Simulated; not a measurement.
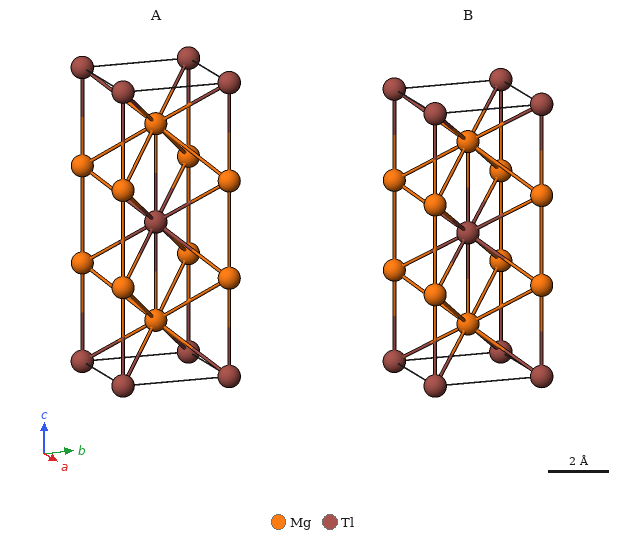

Two geometries of crystalline Mg₂Tl (built on the MoSi2 (C11b)_139 type), drawn at one scale. One is the start of a relaxation, the other its converged end. The picture is a ball-and-stick view of the conventional cell (2 times the calculation's cell), seen slightly off an axis. Lengths and directions refer to the drawn axes.

Computed with DFT PBE, scalar-relativistic, plane waves, PAW. Set-up: plane-wave cutoff 420 eV; k-point mesh 18 × 18 × 18; occupations gaussian; smearing width 0.1 eV; no spin polarisation; cell and atoms relaxed; force threshold 0.01 eV/Å; at most 80 steps.

### Which geometry has the lower energy?

Structure A is the relaxed one. Case: MoSi2 (C11b) type (I4/mmm, No. 139). After 5 accepted moves (6 points after the start) the energy has fallen by 19.1 meV per atom. The largest force component goes from 0.048 to 0.00092 eV/Å. Pressure: 2.94 GPa at the start and 0.02 GPa at the end. At 1 point the geometry stayed and the basis and grid were re-selected for the new cell (energy shift of 0.2 meV per atom at most each time). No atom moves by more than 0.005 Å relative to the cell. Cell: a = b 3.815 → 3.803 Å (−0.3 %), c 9.358 → 10.100 Å (+7.9 %). Volume +7.3 %. Some distances before and after: Mg–Mg 3.088 → 3.340 Å, Mg–Tl 3.135 → 3.380 Å, Mg–Tl 3.108 → 3.166 Å, Mg–Mg 3.132 → 3.187 Å. The space group stays I4/mmm (No. 139).

Time and hardware: the PBE cell relaxation behind this (3 atoms in its input) took 3.3 min (wall time) on one thread of Arm Neoverse V1, with a peak memory of 0.79 GiB. Command: `dft run input.yaml --threads 1 --pin off --max-ram 2560MiB --backend cpu --events-out ev --progress --plain --runs-dir out`. The host was shared, and the program was a development build.
